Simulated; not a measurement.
Al33N32: several calculations on one system

Part 1: Relaxation

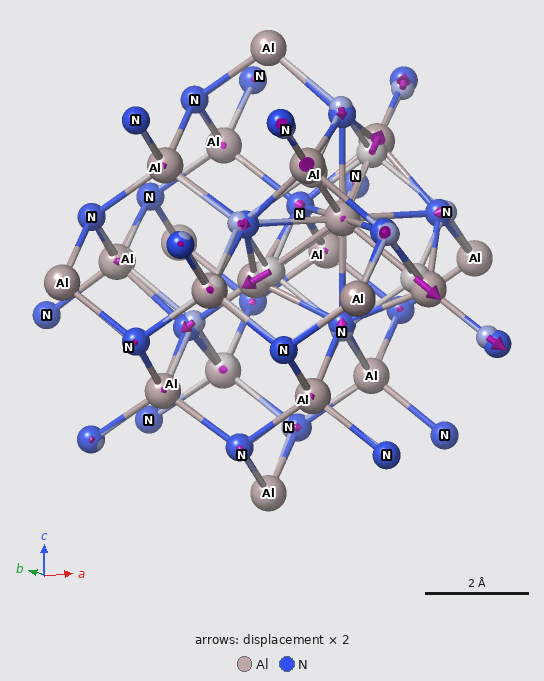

This is a relaxation of a defect cell of composition Al33N32 (cell charge +1). The starting structure is drawn faded, the final one solid; purple arrows show the displacements, magnified 2 times.

The picture is a ball-and-stick view of the atoms within 5.0 Å of the atom that moves most (axes of the cell of the calculation (origin shifted)), seen slightly off an axis.

All numbers below come from DFT, PBEsol, PAW, plane waves. Set-up: plane-wave cutoff 420 eV; k-point mesh 1 × 1 × 1; mesh shifted by (0.25, 0.25, 0.25); no spin polarisation; atoms relaxed in a fixed cell; force threshold 0.03 eV/Å; at most 80 steps.

Which element moves most?

Answer. Aluminium: up to 0.34 Å, against 0.23 Å for nitrogen.

What did the optimiser do to the structure, and how much energy did it gain?

Answer. The energy falls by 8.817 eV per cell of the calculation in 6 geometry steps. The largest force component goes from 7.8 to 0.028 eV/Å. The atom that moves furthest is an Al atom (0.34 Å roughly along [−1 1 −1]). Largest moves by element: Al 0.34 Å, N 0.23 Å. The lattice vectors keep their values. Some distances before and after: Al–Al 1.858 → 2.236 Å, Al–Al 1.886 → 2.226 Å, Al–Al 1.903 → 2.234 Å, Al–Al 1.929 → 2.233 Å. Among the angles between lasting bonds that change: Al–N–Al 108.9° → 134.3°, Al–N–Al 109.8° → 134.4°, N–Al–N 110.5° → 94.4°.

Limits of the set-up: the cell is charged, on a uniform background, and energies carry no finite-size correction.

Part 2: Relaxation

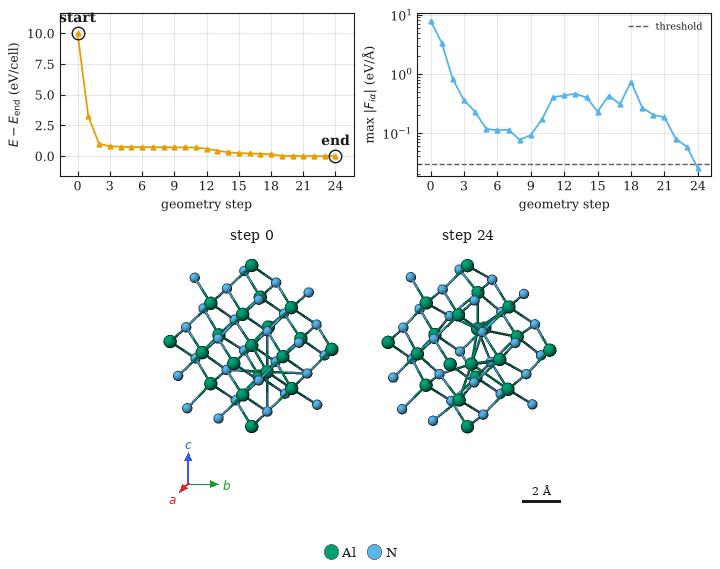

First and last geometry of a relaxation of a defect cell of composition Al33N32 (cell charge −1), with the history of the run. Style: ball-and-stick. Shown: the atoms within 5.0 Å of the atom that moves most (axes of the cell of the calculation (origin shifted)), slightly off an axis.

The calculation used an electronic-structure code, DFT, PBEsol, PAW, plane waves. Set-up: plane-wave cutoff 420 eV; k-point mesh 1 × 1 × 1; mesh shifted by (0.25, 0.25, 0.25); no spin polarisation; atoms relaxed in a fixed cell; force threshold 0.03 eV/Å; at most 80 steps.

What do the curves and the structures tell?

Answer. It converged. The atom that moves furthest is an Al atom (1.12 Å along [−2 1 2]). Largest moves by element: Al 1.12 Å, N 0.30 Å. The cell stays as it was. Near-neighbour distances that change, for instance: Al–N 1.949 → 3.339 Å, Al–N 2.168 → 3.074 Å, Al–Al 3.058 → 2.290 Å, Al–Al 3.114 → 2.425 Å. Near contacts open, among them: Al–N (1.95 → 3.34 Å). Bond angles that change, for instance: Al–Al–N 177.1° → 114.1°, Al–N–Al 111.5° → 74.9°, Al–N–Al 109.9° → 74.7°. Over 24 geometry steps the energy falls by 10.024 eV per cell of the calculation. The largest force component goes from 7.9 to 0.025 eV/Å.

Limits of the set-up: the cell is charged, on a uniform background, and energies carry no finite-size correction.

Part 3: Defect

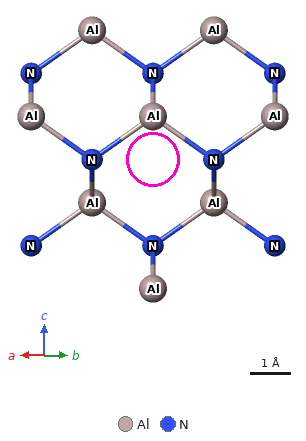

Perfect AlN. The picture is a ball-and-stick view of the atoms within 4.6 Å of one point, in a slice 4.2 Å thick across the line of sight, seen along [110].

Level of theory: DFT, PBEsol, PAW, plane waves. (plane-wave cutoff 420 eV; k-point mesh 1 × 1 × 1; mesh shifted by (0.25, 0.25, 0.25); collinear spin) Fermi-Dirac smearing of 0.01 eV. A uniform background neutralises the charged cell. The axes drawn are those of the host's conventional cell.

An extra aluminium atom is put between the host's atoms (an interstitial) at the ringed place, in charge state +1. The supercell has 64 sites, and the atoms are relaxed at the host's cell.

How do the neighbours respond?

The Al atom starts at a place that has, in the undisturbed host, about 4 Al at 1.89 to 1.90 Å, 6 N at 2.18 to 2.19 Å around it and ends with 6 N at 2.04 to 2.07 Å, 4 Al at 2.23 to 2.24 Å. Of the host's atoms, an aluminium atom moves furthest from its site, by 0.35 Å. The cell ends without a net magnetic moment.

The relaxed defect, seen from the same direction:

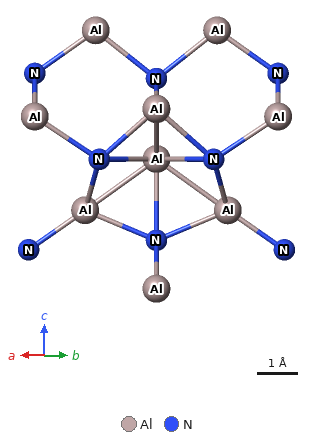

Limits of the set-up: the cell is charged, on a uniform background, and energies carry no finite-size correction.

Part 4: Defect

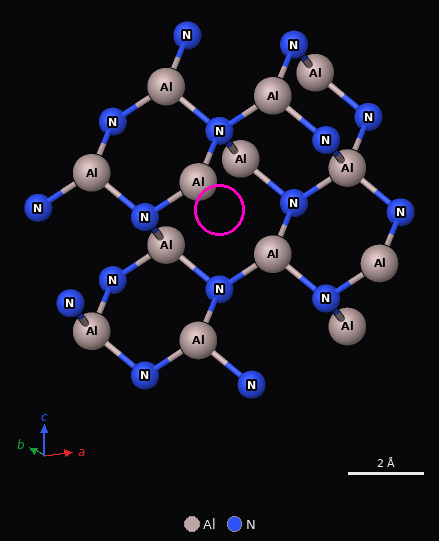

Perfect AlN. The picture is a ball-and-stick view of the atoms within 5.4 Å of one point, in a slice 3.4 Å thick across the line of sight, seen slightly off an axis.

Level of theory: DFT, PBEsol, PAW, plane waves. Set-up: plane-wave cutoff 420 eV; k-point mesh 1 × 1 × 1; mesh shifted by (0.25, 0.25, 0.25); collinear spin. Fermi-Dirac smearing of 0.01 eV. A uniform background neutralises the charged cell. The axes drawn are those of the host's conventional cell.

An extra aluminium atom is put between the host's atoms (an interstitial) at the ringed place, in charge state +2. The supercell has 64 sites, and the atoms are relaxed at the host's cell.

**How do the neighbours respond?**

The Al atom starts at a place that has, in the undisturbed host, about 4 Al at 1.89 to 1.90 Å, 6 N at 2.18 to 2.19 Å around it and ends with 6 N at 2.05 to 2.06 Å, 4 Al at 2.22 to 2.23 Å. Of the host's atoms, an aluminium atom moves furthest from its site, by 0.34 Å. The cell's net moment is 1.00 μB.

The relaxed defect, seen from the same direction:

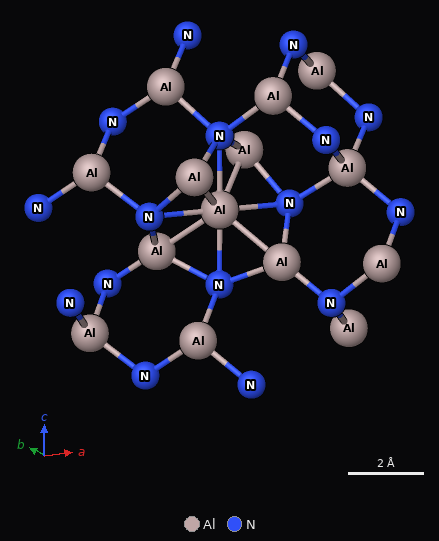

Limits of the set-up: the cell is charged, on a uniform background, and energies carry no finite-size correction.

Run times: 4 timed runs behind this (PBEsol relaxation; inputs of 65 atoms) needed 4.4 s to 1.8 min of wall time each, on 7 to 8 threads of Arm Neoverse V2, plus one NVIDIA GB200 GPU for one of the runs. Launch command of the longest: `dft run in.yaml --threads 7 --pin off --max-ram 13300MiB --runs-dir r --events-out ev --progress --plain`. The machines were shared, so the times are rough. The program was a development build.
